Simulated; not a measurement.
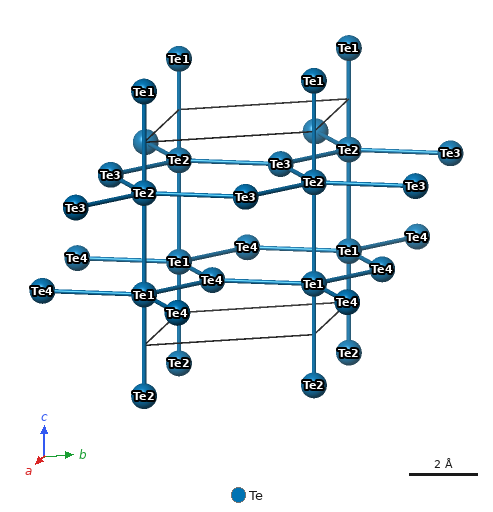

A crystal of Te (built on the graphite_194 type), before the relaxation. Style: ball-and-stick. Shown: the cell of the calculation, slightly off an axis.

Case: graphite type (P6_3/mmc, No. 194).

All numbers below come from an electronic-structure code, DFT PBE, scalar-relativistic, plane waves, PAW.

Input
```yaml
crystal:
  lattice:
    - [5.2987339382, 0.0, 0.0]
    - [-2.6493669691, 4.5888381984, 0.0]
    - [0.0, 0.0, 6.1029718591]
  atoms:
    - { symbol: Te, position: [0.0, 0.0, 0.25] }
    - { symbol: Te, position: [0.0, 0.0, 0.75] }
    - { symbol: Te, position: [0.3333333333, 0.6666666667, 0.75] }
    - { symbol: Te, position: [0.6666666667, 0.3333333333, 0.25] }
basis:
  ecutwfc: 420
kpoints:
  mp_grid: { grid: [12, 12, 8] }
hamiltonian:
  xc: pbe
scf:
  occupations: { method: gaussian, width: 0.1 }
output:
  forces: true
  stress: true
  eigenvalues: true
relax:
  adjacent_minimum: "off"
  f_tol: 0.01
  max_steps: 80
  cell: { stress_tol: 0.05 }
```

What does the optimiser find from here?

Over 3 accepted moves (4 points after the start) the energy falls by 9.1 meV per atom. All forces vanish by symmetry, so only the cell relaxes. The pressure goes from 0.10 to −0.01 GPa. At 1 point the geometry stayed and the basis and grid were re-selected for the new cell (energy shift of 0.1 meV per atom at most each time). The atoms keep their places relative to the cell (all moves are under 0.005 Å). The volume changes by +1.4 %, with a = b 5.299 → 5.248 Å (−1.0 %), c 6.103 → 6.310 Å (+3.4 %). Some distances before and after: Te1–Te2 3.051 → 3.155 Å, Te1–Te4 3.059 → 3.030 Å. The space group stays P6_3/mmc (No. 194). The run took about 90 core-seconds on a shared host.

Step by step:

| step | E − E(0), meV/atom | pressure, GPa | volume, Å³/atom | note |
| --- | --- | --- | --- | --- |
| 0 | 0.00 | 0.10 | 37.098 |  |
| 1 | -8.71 | -0.10 | 37.639 |  |
| 2 | -9.00 | 0.09 | 37.537 |  |
| 3 | -9.03 | -0.01 | 37.619 |  |
| 4 | -9.08 | -0.01 | 37.619 | same geometry, new basis |

The structure at the end:

```xyz
4
Lattice="5.2476 0.0000 0.0000 -2.6238 4.5446 0.0000 0.0000 0.0000 6.3098" Properties=species:S:1:pos:R:3 pbc="T T T"
Te    2.6238    4.5446    1.5774
Te    2.6238    4.5446    4.7323
Te    0.0000    3.0297    4.7323
Te    2.6238    1.5149    1.5774
```

After the run, drawn alike:

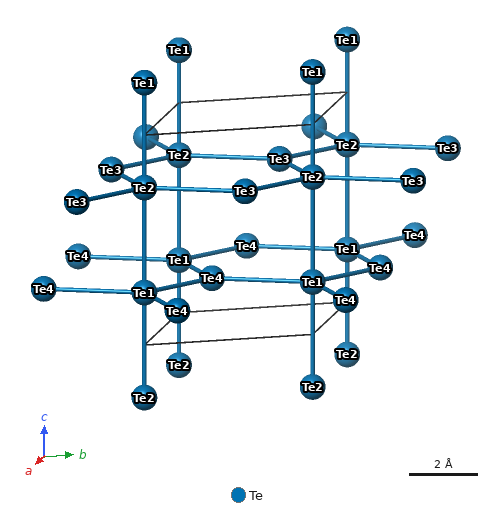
